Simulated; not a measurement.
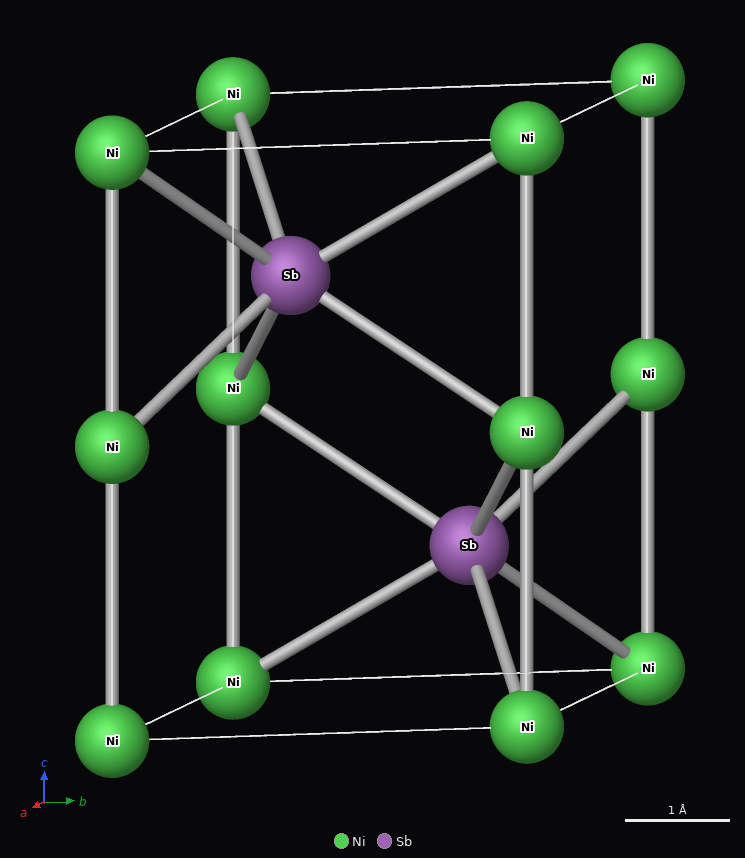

This ball-and-stick model is shown slightly off an axis. The parallelepiped is the simulation cell.

```xyz
4
Lattice="4.1052 0.0000 0.0000 -2.0526 3.5552 0.0000 0.0000 0.0000 5.7176" Properties=species:S:1:pos:R:3 pbc="T T T"
Ni    0.0000    0.0000    0.0000
Ni    0.0000    0.0000    2.8588
Sb   -0.0002    2.3703    1.4294
Sb    2.0524    1.1849    4.2882
```

Calculation details: DFT, PAW plane waves, r2SCAN; an energy cutoff of 500 eV, the zone sampled with 10×10×6 points, Fermi-Dirac smearing of 0.13 eV, no spin polarisation (a spin-restricted run, not always the ground state). The pressure of the cell is -15 GPa.

Predict the Bader charges.

Ni -0.05 e; Sb +0.05 e. Little charge moves, as in a metallic or covalent solid.

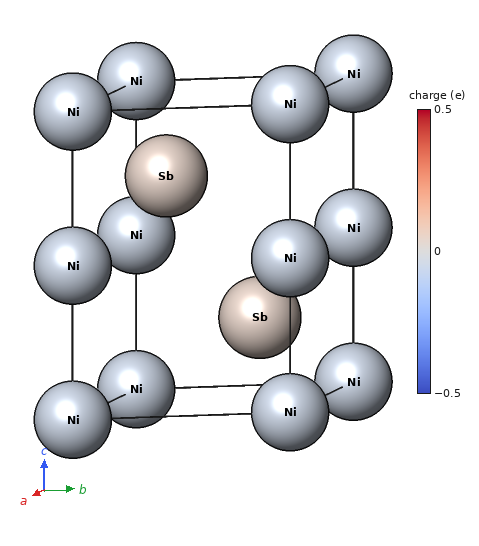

The atoms coloured by those charges.

Note that this is a generated cell, made by putting these elements into a known structure type (the compound may or may not exist in this form), and that it hasn't been relaxed. A calculation with the program used it as input.

At this level of theory the cell isn't at rest (stretched, at -15 GPa), so its distances can differ from those at equilibrium, the more so the softer the solid.

The run behind this (4 atoms in its input) took 60 s on one thread (processor not recorded). The program was a development build.
